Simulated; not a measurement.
# What a change does: band-structure calculation on LiF

System: LiF (R-3m, 2 atoms in the cell).
Method of the first run: DFT, r2SCAN, plane waves, PAW, no spin polarisation.

The structure was built on a prototype by a generator. The geometry comes from this level: r2SCAN (a point of a series of strains). Text and figures count atoms from 1; the logs count them from 0 in places.

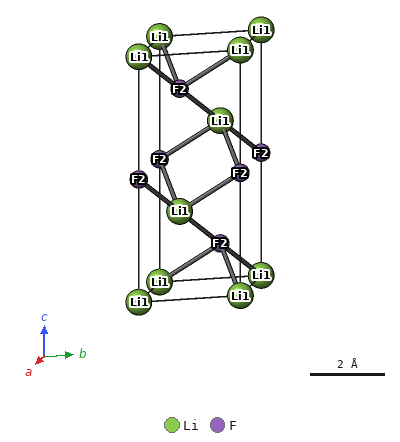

The input geometry (ball-and-stick view of the cell 3 times as large as that of the calculation, set on its symmetry axes, seen slightly off an axis; atoms are numbered from 1 in the order of the input). Near neighbours in the crystal (not all of them lie inside the picture): Li has 6 F at 2.03 Å; F has 6 Li at 2.03 Å.

## Input, the first run
```yaml
crystal:
  lattice:
    - [-0.0670353019, 2.0000507986, 2.0000507986]
    - [2.0000507986, -0.0670353019, 2.0000507986]
    - [2.0000507986, 2.0000507986, -0.0670353019]
  atoms:
    - { symbol: Li, position: [0.0, 0.0, 0.0] }
    - { symbol: F, position: [0.5, 0.5, 0.5] }
kpoints:
  mp_grid: { grid: [10, 10, 10] }
  band_path:
    path:
      - [0.0, 0.0, 0.0]
      - [0.5, 0.0, 0.5]
      - [0.625, 0.25, 0.625]
      - [0.375, 0.375, 0.75]
      - [0.5, 0.5, 0.5]
      - [0.5, 0.25, 0.75]
    npoints: 1
hamiltonian:
  xc: r2scan
scf:
  occupations: { method: fixed }
  n_extra_bands: 4
output:
  forces: true
  stress: true
  eigenvalues: true
```

Launched with:
```bash
dft run input.yaml --threads 4 --pin off --max-ram 3686MiB --backend cpu --events-out ev --progress --plain --runs-dir out
```

Hardware: 4 threads of an x86-64 CPU, shared host.

## Output, shortened to warnings, some set-up lines, iterations and results (the first run)
```
Basis set: ecut = 500 eV, 435 PW (Γ), exchange–correlation on 96×96×96 points (64 copies of the dense FFT grid, shifted against one another)
Symmetry: 12 space group operations
k-points: 116 of 1000
Initial density: superposition of atomic densities (neutral atoms: chi_scale 0, normalization atom), corrected by the library's trained network
[...]
SCF iter   1: F=—  HF=-1018.267591 eV  |F-HF|=—  |Δ(HF+E_count)|=         —  Δρ=7.70e-3  dr2=9.01e-3  dr2_τ=3.17e-2  ethr=1.77e-3  ⟨swp⟩=4.0  Hψ=6105  notcnv=0  defer=156
SCF iter   2: F=—  HF=-1018.309936 eV  |F-HF|=—  |Δ(HF+E_count)|=   4.23e-2  Δρ=4.57e-3  dr2=8.77e-4  dr2_τ=3.17e-4  ethr=9.01e-5  ⟨swp⟩=3.0  Hψ=2874  notcnv=0  defer=226
SCF iter   3: F=—  HF=-1018.309846 eV  |F-HF|=—  |Δ(HF+E_count)|=   9.00e-5  Δρ=1.52e-3  dr2=1.81e-4  dr2_τ=3.03e-5  ethr=8.77e-6  ⟨swp⟩=2.5  Hψ=1654  notcnv=0  defer=231
SCF iter   4: F=—  HF=-1018.309812 eV  |F-HF|=—  |Δ(HF+E_count)|=   3.36e-5  Δρ=6.01e-4  dr2=2.60e-5  dr2_τ=4.16e-6  ethr=1.81e-6  ⟨swp⟩=1.0  Hψ=1046  notcnv=0  defer=80
SCF iter   5: F=—  HF=-1018.309805 eV  |F-HF|=—  |Δ(HF+E_count)|=   6.91e-6  Δρ=1.22e-4  dr2=8.55e-7  dr2_τ=1.86e-7  ethr=2.60e-7  ⟨swp⟩=1.0  Hψ=1044  notcnv=0
SCF iter   6: F=-1018.309805 eV  HF=-1018.309805 eV  |F-HF|=1.57e-8  |Δ(HF+E_count)|=   2.08e-8  Δρ=1.57e-5  dr2=1.05e-8  dr2_τ=3.78e-9  ethr=1.00e-9  ⟨swp⟩=4.6  Hψ=4713  …
SCF 1 converged in 6 iterations: F = -1018.309805 eV  dr2 = 1.05e-8
NSCF: frozen V_eff on 6 k-points
SCF converged after 6 iterations
Free energy (F): -1018.309805 eV
Harris-Foulkes:  -1018.309805 eV  (|F-HF|=1.57e-8)
Internal energy: -1018.309805 eV  (E = F + TS)
E sigma→0 (E₀):  -1018.309805 eV
Fermi energy:    0.318927 eV
--- Per-component energies (eV) ---
  E_band       = -130.252802
  E_kinetic    = 231.794184
  E_local      = -650.803360  (includes V_loc(G=0)·N_el)
  E_nonlocal   = 39.574904
  E_hartree    = 229.054774
  E_xc         = -90.959459
  E_vxc        = -133.141560  (∫ρ·V_xc dr)
  E_paw        = -224.980736  (= ΣΔE_a)
  E_vpaw       = -85.516679  (= ΣTr[D̂ρ^β])
  E_aug_tail   = 0.000859  (compensation charges beyond the density's cutoff)
  E_vtau       = 9.728642  (kinetic-family band-sum trace: ∫τ·v_τ [+ j·A + Jᵃ·Aᵃ] dr)
  E_ewald      = -551.959581
  E_core_change = -0.031392  (= ΣΔE_core)
  E_smearing   = -0.000000  (= −TS)
  E_closure    = 0.000000  (closes the sum)
  Σ components = -1018.309805   (vs F -1018.309805, Δ=0.00e0)
--- Forces (eV/Å), atoms counted from 1 ---
  atom   1  Li     0.00000000     0.00000000     0.00000000
  atom   2  F      0.00000000     0.00000000     0.00000000
  max |Σ_I F_I| component: 6.41e-30 eV/Å
--- Stress (GPa, compression-positive) ---
       -3.849271       1.925022       1.925022
        1.925022      -3.849271       1.925022
        1.925022       1.925022      -3.849271
  P = ⅓ Tr σ = -3.8493 GPa (-38.493 kbar)
```

The input of the second run differs as follows (lines with − go, lines with + come):
```diff
-  xc: r2scan
+  xc: pbe
-  occupations: { method: fixed }
+  occupations: { method: fermi_dirac, width: 0.02 }
```

Predict how the results change.

The total energies belong to different methods, so their difference says nothing on which is more stable or more accurate. The gap on the mesh goes from 9.63 to 8.67 eV. The pressure goes from −3.85 to 0.12 GPa. The functional changes from r2SCAN to PBE. The SCF takes 7 iterations against 6. The default cutoff goes from 500 to 420 eV with the change. The plane waves at Γ go from 435 to 331.

## Output, shortened to warnings, some set-up lines, iterations and results (the second run)
```
Basis set: ecut = 420 eV, 331 PW (Γ), exchange–correlation on 40×40×40 points (8 copies of the dense FFT grid, shifted against one another)
Symmetry: 12 space group operations
k-points: 116 of 1000
Initial density: superposition of atomic densities (neutral atoms: chi_scale 0, normalization atom), corrected by the library's trained network
[...]
SCF iter   1: F=—  HF=-1016.160747 eV  |F-HF|=—  |Δ(HF+E_count)|=         —  Δρ=8.29e-4  dr2=5.72e-5  ethr=1.77e-3  ⟨swp⟩=5.9  Hψ=6571  notcnv=0
SCF iter   2: F=—  HF=-1016.160748 eV  |F-HF|=—  |Δ(HF+E_count)|=   1.30e-6  Δρ=1.11e-3  dr2=1.23e-4  ethr=5.72e-7  ⟨swp⟩=2.0  Hψ=2502  notcnv=0
SCF iter   3: F=—  HF=-1016.160729 eV  |F-HF|=—  |Δ(HF+E_count)|=   1.86e-5  Δρ=4.73e-4  dr2=2.18e-5  ethr=5.72e-7  ⟨swp⟩=2.4  Hψ=1447  notcnv=0
SCF iter   4: F=—  HF=-1016.160750 eV  |F-HF|=—  |Δ(HF+E_count)|=   2.07e-5  Δρ=2.56e-4  dr2=7.03e-6  ethr=2.18e-7  ⟨swp⟩=2.0  Hψ=1498  notcnv=0
SCF iter   5: F=—  HF=-1016.160749 eV  |F-HF|=—  |Δ(HF+E_count)|=   1.41e-6  Δρ=1.34e-4  dr2=2.00e-6  ethr=7.03e-8  ⟨swp⟩=1.0  Hψ=1044  notcnv=0
SCF iter   6: F=—  HF=-1016.160748 eV  |F-HF|=—  |Δ(HF+E_count)|=   5.03e-7  Δρ=5.29e-5  dr2=3.18e-7  ethr=2.00e-8  ⟨swp⟩=1.6  Hψ=1223  notcnv=0
SCF iter   7: F=-1016.160748 eV  HF=-1016.160748 eV  |F-HF|=1.49e-8  |Δ(HF+E_count)|=   9.18e-8  Δρ=1.23e-5  dr2=1.74e-8  ethr=1.00e-9  ⟨swp⟩=2.0  Hψ=3539  notcnv=0
SCF 1 converged in 7 iterations: F = -1016.160748 eV  dr2 = 1.74e-8
NSCF: frozen V_eff on 6 k-points
SCF converged after 7 iterations
Free energy (F): -1016.160748 eV
Harris-Foulkes:  -1016.160748 eV  (|F-HF|=1.49e-8)
Internal energy: -1016.160748 eV  (E = F + TS)
E sigma→0 (E₀):  -1016.160748 eV
Fermi energy:    5.285498 eV
--- Per-component energies (eV) ---
  E_band       = -119.648703
  E_kinetic    = 230.246695
  E_local      = -649.023521  (includes V_loc(G=0)·N_el)
  E_nonlocal   = 40.322572
  E_hartree    = 227.746010
  E_xc         = -91.740724
  E_vxc        = -117.669661  (∫ρ·V_xc dr)
  E_paw        = -221.754372  (= ΣΔE_a)
  E_vpaw       = -79.015324  (= ΣTr[D̂ρ^β])
  E_aug_tail   = 0.002174  (compensation charges beyond the density's cutoff)
  E_ewald      = -551.959581
  E_smearing   = -0.000000  (= −TS)
  E_closure    = 0.000000  (closes the sum)
  Σ components = -1016.160748   (vs F -1016.160748, Δ=0.00e0)
--- Forces (eV/Å), atoms counted from 1 ---
  atom   1  Li    -0.00000000    -0.00000000    -0.00000000
  atom   2  F      0.00000000    -0.00000000     0.00000000
  max |Σ_I F_I| component: 2.30e-29 eV/Å
--- Stress (GPa, compression-positive) ---
        0.121861       1.859951       1.859951
        1.859951       0.121861       1.859951
        1.859951       1.859951       0.121861
  P = ⅓ Tr σ = 0.1219 GPa (1.219 kbar)
```

## The two runs side by side

```csv
quantity,the first run,the second run
outcome,converged,converged
free energy per atom (eV),−509.1549,−508.0804
gap on the mesh (eV),9.63,8.67
pressure (GPa),−3.85,0.12
largest force (eV/Å),0.000,0.000
SCF iterations,6,7
irreducible k-points,116,116
plane waves at Γ,435,331
wall time (shared host),2.6 s,1.5 s
```
